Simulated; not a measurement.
Cell and atoms:

```
Zn Se
1.0
     3.59443    0.00000    0.00000
     0.00000    3.59443    0.00000
     0.00000    0.00000    9.97887
Zn Se
2 4
Direct
  0.00000 0.00000 0.00000
  0.50000 0.50000 0.50000
  0.50000 0.50000 0.12194
  0.00000 0.00000 0.37806
  0.00000 0.00000 0.62194
  0.50000 0.50000 0.87806
```

> Characterise the structure given above.

Formula: ZnSe2. The lattice is body-centred tetragonal and the space group I4/mmm (No. 139). Cell content: 2 Zn, 4 Se, that is 2 formula units. About every Zn there are eight Se in a distorted cubic arrangement at 2.82 Å. Every Se atom has four Zn and one Se (2.82 Å to Zn, 2.43 Å to Se) as neighbours. The contacts within bonding distance build ZnSe2 layers parallel to (001).

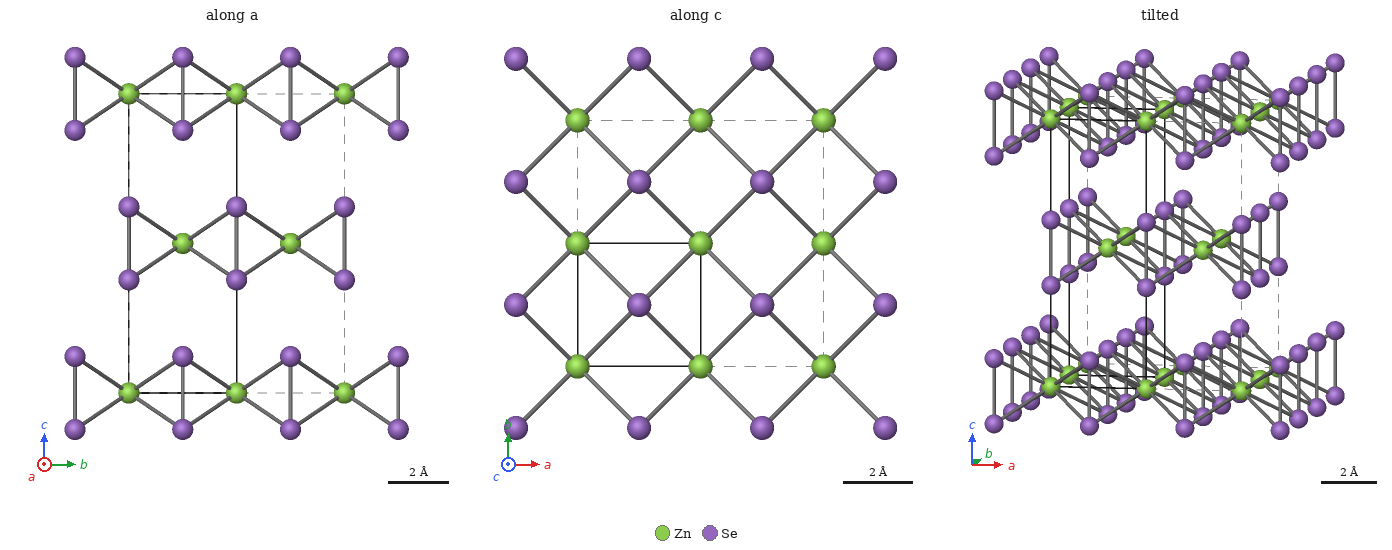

The image is a ball-and-stick drawing of a crystal, viewed along the a axis, along the c axis and slightly off an axis. The drawing covers 2×2×1 cells, and the solid lines enclose one conventional unit cell. A few atoms beyond the faces are included. Colours: zinc green, selenium purple.

The model was built from a textbook structure type filled with these elements (whether it is the usual form wasn't checked). This is the structure after a relaxation with the program, DFT r2SCAN, scalar-relativistic, plane waves, PAW.

Cost: the r2SCAN cell relaxation behind this (3 atoms in its input) needed 6.8 min on one thread of Arm Neoverse V2, with a peak memory of 1.1 GiB. Command: `dft run input.yaml --threads 1 --pin off --max-ram 3072MiB --backend cpu --events-out ev --progress --plain --runs-dir out`. The host was shared with other jobs. The program was a development build.
